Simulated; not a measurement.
Input

```
crystal:
  lattice:
    - [3.87630506, 0.0, 0.0]
    - [0.0, 3.87630506, 0.0]
    - [0.0, 0.0, 3.87630506]
  atoms:
    - { symbol: Al, position: [0.0, 0.5, 0.5] }
    - { symbol: Al, position: [0.5, 0.0, 0.5] }
    - { symbol: Al, position: [0.5, 0.5, 0.0] }
    - { symbol: H, position: [0.0, 0.0, 0.0] }
basis:
  ecutwfc: 420
kpoints:
  mp_grid: { grid: [12, 12, 12] }
hamiltonian:
  xc: pbe
scf:
  occupations: { method: gaussian, width: 0.1 }
output:
  forces: true
  stress: true
  eigenvalues: true
  write_density: true
  write_potential: true
  elf: true
  volumetric_format: npy
relax:
  adjacent_minimum: "off"
  f_tol: 0.01
  max_steps: 80
  cell: { stress_tol: 0.05 }
```

Command:

```sh
dft run input.yaml --threads 1 --pin off --max-ram 2560MiB --backend cpu --events-out ev --progress --plain --runs-dir out
```

Below, planes, directions and counts refer to the conventional cell (a = 3.90 Å, b = 3.90 Å, c = 3.90 Å, α = 90.00°, β = 90.00°, γ = 90.00°).

The fields are those of the run's last geometry, not of the input's.

Space group Pm-3m; a structure generated by program, which may or may not match a known phase.

Method: DFT PBE, scalar-relativistic, plane waves, PAW.

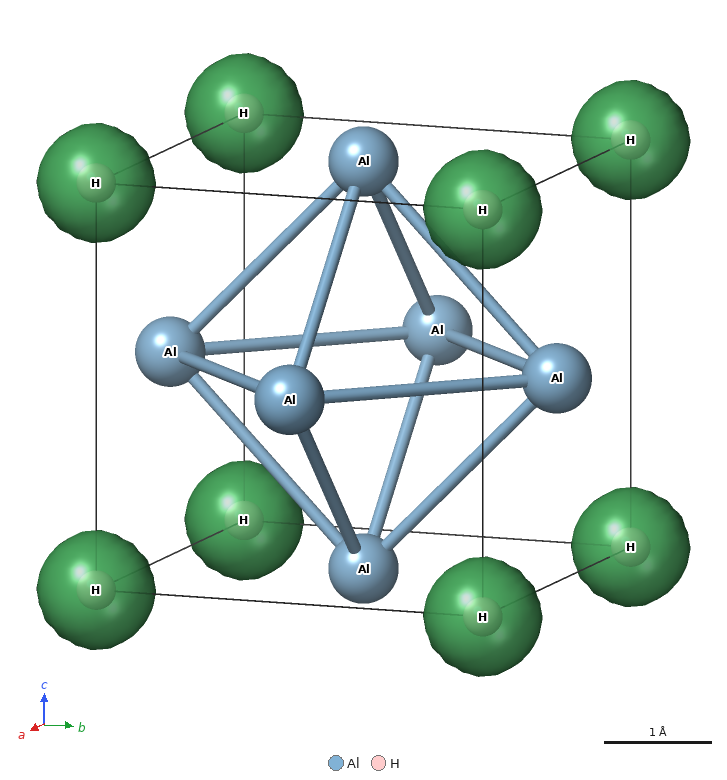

Al3H. Isosurface of the electron localisation function at 0.9 (green), seen slightly off an axis. Core shells and regions of very low density are left out. Sticks mark near contacts.

Question: Describe the localisation domains.

Answer: The ELF exceeds this value in one region around a hydrogen nucleus, counted in one cell of 4 atoms. Any copies at cell faces, edges or corners count once.

Values along some short contacts:
Al–Al (2.76 Å): the ELF peaks at about 0.75 between the atoms. Al–H (2.76 Å): the ELF climbs to about 1 towards the hydrogen.

Question: Does the calculation give a band gap?

Answer: It is gapless in this calculation (a metal or semimetal).

Timing: the PBE cell relaxation behind this (4 atoms in its input) took 11 s on one thread of Arm Neoverse V2, with a peak memory of 0.34 GiB. The host was shared, so the time is rough. The program was a development build.
